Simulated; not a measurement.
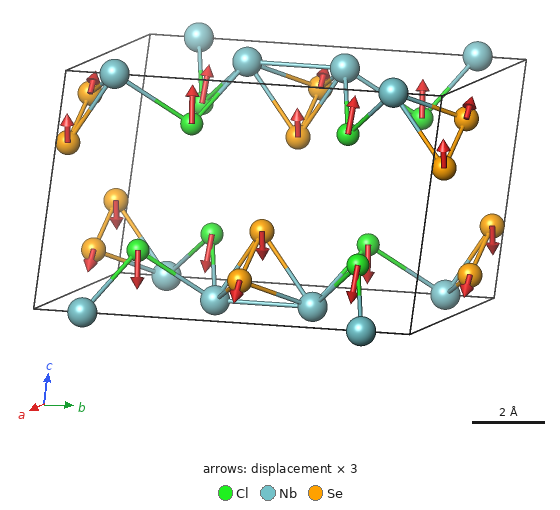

This is a relaxation of crystalline NbSe₂Cl₂ (a generated structure, set up in C2/m). The starting structure is drawn; red arrows show the displacements (the part carried along by the change of the cell is left out), magnified 3 times.

The picture is a ball-and-stick view of the conventional cell (2 times the calculation's cell), seen slightly off an axis. Lengths and directions refer to the drawn axes.

The start is a swapped structure.

Method: DFT, PAW plane waves, PBE.

The input:
```yaml
crystal:
  lattice:
    - [6.411306, 0.0, 0.0]
    - [3.205653, -5.663253, 0.0]
    - [2.45617, 0.0, -6.378566]
  atoms:
    - { symbol: Cl, position: [0.4291, 0.5846, 0.2347] }
    - { symbol: Cl, position: [0.9863, 0.5846, 0.7653] }
    - { symbol: Cl, position: [0.5709, 0.4154, 0.7653] }
    - { symbol: Cl, position: [0.0137, 0.4154, 0.2347] }
    - { symbol: Nb, position: [0.1295, 0.741, 0.0] }
    - { symbol: Nb, position: [0.8705, 0.259, 0.0] }
    - { symbol: Se, position: [0.8532, 0.0, 0.3242] }
    - { symbol: Se, position: [0.1468, 0.0, 0.6758] }
    - { symbol: Se, position: [0.6559, 0.0, 0.1477] }
    - { symbol: Se, position: [0.3441, 0.0, 0.8523] }
  symmetry: { tolerance: 0.0003 }
kpoints:
  mp_grid: { grid: [4, 4, 3], shift: [0, 0, 0] }
magnetization:
  spin_polarized: false
scf:
  occupations: { method: cold, width: 0.0924 }
  lower_state_search: "off"
hamiltonian:
  pseudopotentials: { kind: paw }
  xc: pbe
basis:
  ecutwfc: 420
  fft_grid_basis: typed
relax:
  max_steps: 40
  cell: { p_target: 0.0 }
  f_tol: 0.03
output:
  forces: true
  stress: true
  eigenvalues: true
  bader: true
  populations: true
  elf: true
  write_potential: true
  volumetric_format: npy
  dos:
    e_range: [-12, 8]
    de: 0.05
    projected: { site_lists: { Cl: [Cl], Nb: [Nb], Se: [Se] } }
  write_density: true
checkpoint:
  read: saved_state
```

Command:
```bash
dft run input.yaml --threads 2 --pin off --max-ram 3584MiB --backend cpu --events-out ev --progress --plain --runs-dir out
```

> What did the optimiser do to the structure, and how much energy did it gain?

The largest moves relative to the cell, 0.37 Å, are those of Cl1, Cl2, Cl3 and Cl4. Cl3 goes along −c. By element the largest moves are Cl 0.37 Å, Se 0.28 Å. Nb stays in place. The volume changes by +21.7 %, with a 6.411 → 6.434 Å (+0.4 %), b 11.327 → 11.511 Å (+1.6 %), c 6.835 → 8.115 Å (+18.7 %), β 111.1° → 110.3°. Some distances before and after: Se7–Se9 2.038 → 2.300 Å, Nb5–Se7 2.539 → 2.646 Å, Nb5–Se10 2.537 → 2.632 Å, Nb5–Nb6 2.934 → 2.989 Å. Bond angles that change, for instance: Nb5–Cl1–Nb6 104.8° → 107.8°. The space group stays C2/m (No. 12). Over 12 accepted moves (15 points after the start) the energy falls by 189 meV per atom. Largest force component: 6.3 eV/Å at the start, 0.021 eV/Å at the end. Pressure: 9.19 GPa at the start and −0.03 GPa at the end. The line search rejected the trial step at point 10 of the run, counted from 0. At 2 points the geometry stayed and the basis and grid were re-selected for the new cell (energy shift of 1.0 meV per atom at most each time).

The run behind this (10 atoms in its input) took 9.8 min on 2 threads (processor not recorded). The program was a development build.
